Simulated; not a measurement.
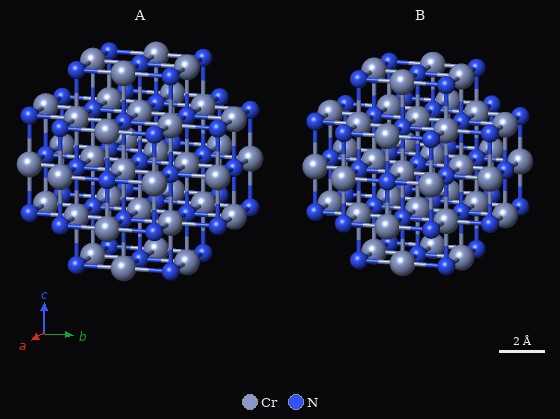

Two geometries of a crystal of CrN (a generated structure, set up in Fm-3m), drawn at one scale. One is the start of a relaxation, the other its converged end. The picture is a ball-and-stick view of the conventional cell (4 times the calculation's cell), seen slightly off an axis. Lengths and directions refer to the drawn axes.

The calculation used an electronic-structure code, DFT, PBE, PAW with the program's default frozen-core files, scalar-relativistic. Set-up: plane-wave cutoff 420 eV; k-point mesh 13 × 13 × 13; occupations fermi dirac; smearing width 0.08 eV; collinear spin; cell and atoms relaxed; force threshold 0.005 eV/Å; at most 80 steps.

**Which one is relaxed?**

Structure B is the relaxed one. Case: cell and atoms relaxed from a first guess. The energy falls by 261 meV per atom in 5 accepted moves (7 points after the start). All forces vanish by symmetry, so only the cell relaxes. The pressure goes from −31.74 to 0.00 GPa. At 2 points the geometry stayed and the basis and grid were re-selected for the new cell (energy shift of 3.3 meV per atom at most each time). The atoms keep their places relative to the cell (all moves are under 0.005 Å). The volume changes by −19.9 %, with a = b = c 4.465 → 4.146 Å (−7.1 %). Near-neighbour distances that change, for instance: Cr–N 2.232 → 2.073 Å. The space group stays Fm-3m (No. 225).

Time and hardware: the run behind this (2 atoms in its input) took 35 s of wall time on one thread (processor not recorded). The program was a development build.
